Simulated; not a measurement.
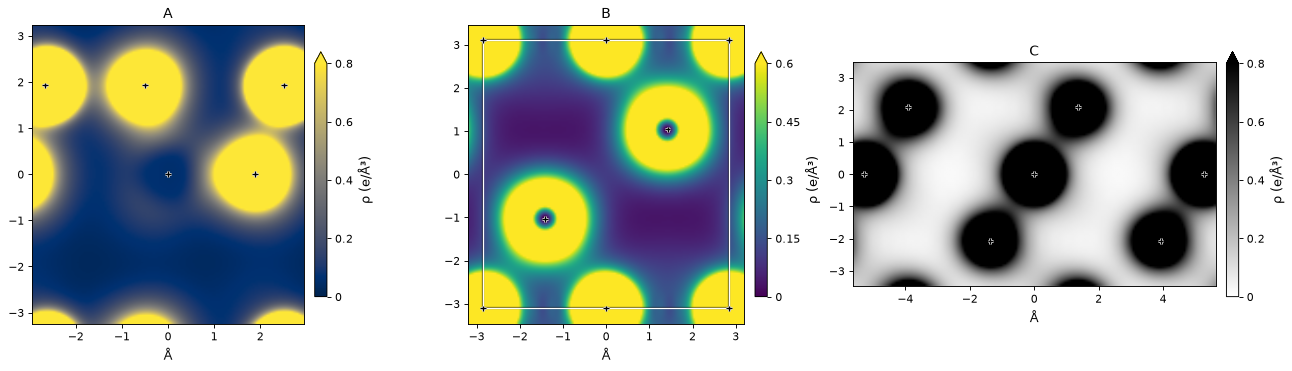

The valence electron density of 3 systems, each on a plane through atoms (crosses mark nuclei in the plane).

Theory: DFT, PBE, plane waves, PAW.

System 1: ZnS, the (110) plane of the conventional cell. Space group P6₃/mmc; started from the NiAs prototype, which need not be the ambient phase; changed on purpose from its base cell (uniaxial z strain -3.2%); computed pressure about 6 GPa in this cell.

```cif
data_structure
_symmetry_space_group_name_H-M 'P 1'
_symmetry_Int_Tables_number 1
_cell_length_a 3.5896
_cell_length_b 3.5896
_cell_length_c 5.6907
_cell_angle_alpha 90.000
_cell_angle_beta 90.000
_cell_angle_gamma 120.000
_cell_volume 63.50
loop_
_atom_site_label
_atom_site_type_symbol
_atom_site_fract_x
_atom_site_fract_y
_atom_site_fract_z
_atom_site_occupancy
Zn1 Zn 0.00000 0.00000 0.00000 1
Zn2 Zn 0.00000 0.00000 0.50000 1
S1 S 0.33333 0.66667 0.25000 1
S2 S 0.66667 0.33333 0.75000 1
```

System 2: PtSe2, the (110) plane of the conventional cell. Space group P-3m1; started from the 1T (CdI2) bulk prototype, which need not be the ambient phase; changed on purpose from its base cell (biaxial xy strain -3.4%); computed pressure about 11 GPa in this cell.

```yaml
crystal:
  lattice:
    - [3.60076, 0.00000, 0.00000]
    - [-1.80038, 3.11835, 0.00000]
    - [0.00000, 0.00000, 5.27716]
  atoms:
    - { symbol: Pt, position: [0.00000, 0.00000, 0.00000] }
    - { symbol: Se, position: [0.33333, 0.66667, 0.25735] }
    - { symbol: Se, position: [0.66667, 0.33333, 0.74265] }
```

System 3: ScAlN2, the (110) plane of the conventional cell. Space group P3m1; started from the ordered alloy on wurtzite lattice prototype, which need not be the ambient phase; changed on purpose from its base cell (hydrostatic strain +0.4%).

```
Al Sc N
1.0
     3.33426    0.00000    0.00000
    -1.66713    2.88755    0.00000
     0.00000    0.00000    5.18524
Al Sc N
1 1 2
Direct
  0.33333 0.66667 0.99935
  0.66667 0.33333 0.48556
  0.33333 0.66667 0.36204
  0.66667 0.33333 0.90305
```

### Match each panel to its system.

Panel A is system 3, ScAlN2: the plane holds Al, Sc and N. Al–N (1.88 Å): ρ at the midpoint is about 0.67 e/Å³. Panel B is system 1, ZnS: the plane holds Zn and S. Zn–S (2.51 Å): the density is about 0.36 e/Å³ at the midpoint. Panel C is system 2, PtSe2: the plane holds Pt and Se. Pt–Se (2.48 Å): ρ is about 0.61 e/Å³ halfway.

Run times: 3 timed runs behind this (PBE single point; inputs of 3 to 4 atoms) took 0.92 to 1.5 s of wall time each, on 4 threads (processor not recorded). Launch command: `dft run input.yaml --threads 4 --pin off --max-ram 3686MiB --backend cpu --events-out ev --progress --plain --runs-dir out`. The program was a development build.
